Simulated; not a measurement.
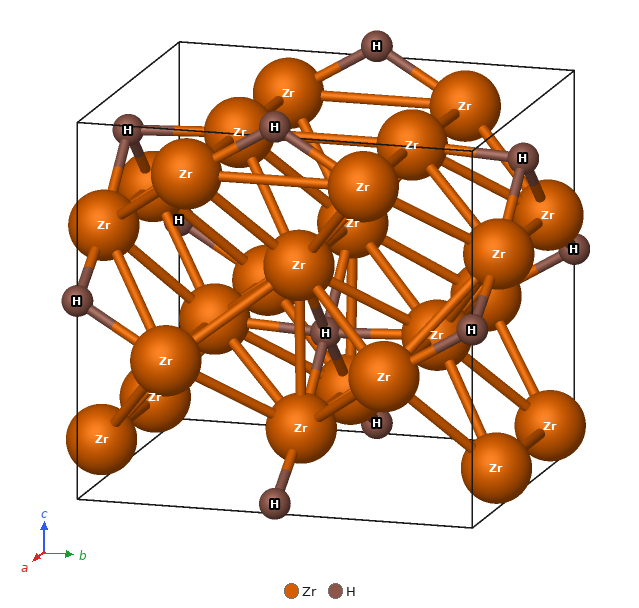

An orthographic ball-and-stick view of the structure, slightly off an axis. The box is the conventional unit cell; atoms on or close to its faces, edges and corners are drawn wherever they repeat. Cell: a = 6.66 Å, b = 7.81 Å, c = 7.35 Å, α = 90.00°, β = 90.00°, γ = 90.00°.

Provenance: a structure type filled with these elements by a generator (whether the compound takes this form wasn't checked). Earlier steps of the study, as a rule a relaxation of our own, may have changed the cell and positions, so they can lie some per cent off the listed ones. A calculation with the program used it as input.

What can be read from this drawing?

Answer. The material is Zr4H. Space group: Amm2 (No. 38). Lattice: base-centred orthorhombic. Cell content 16 Zr, 4 H; Z = 4. With all contacts inside bonding distance counted, the coordination numbers are Zr 12 to 13 (mean 12.2) and H 4 to 6 (mean 5.0). Some metal-metal contacts may not be counted.

Setup: DFT PBE, scalar-relativistic, plane waves, PAW; 420 eV cutoff, k-points about 0.16 Å⁻¹ apart, Gaussian smearing of 0.1 eV, no spin polarisation.

Predict the gap.

Answer. No gap: in this calculation bands cross the Fermi level.

Give the Bader charge of each element.

Answer. Zr +0.06 to +0.29 e; H -0.84 to -0.72 e.

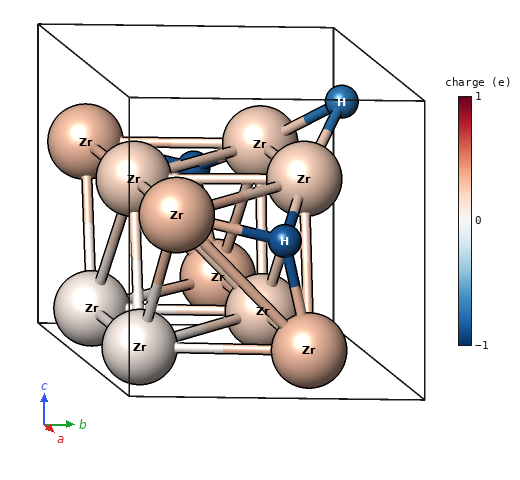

The atoms coloured by those charges. The run's cell of 10 atoms is drawn, so axes and origin can differ from the first picture.

Is the structure in equilibrium?

Answer. Yes. All forces vanish to within 0.01 eV/Å. The pressure is 0.0 GPa, close to zero.

Cost: the PBE single point behind this (10 atoms in its input) needed 12 min on one thread of Arm Neoverse V1, with a peak memory of 1.5 GiB. Launch command: `dft run input.yaml --threads 1 --pin off --max-ram 2560MiB --backend cpu --events-out ev --progress --plain --runs-dir out`. The host was shared, so the time is rough. The program was a development build.
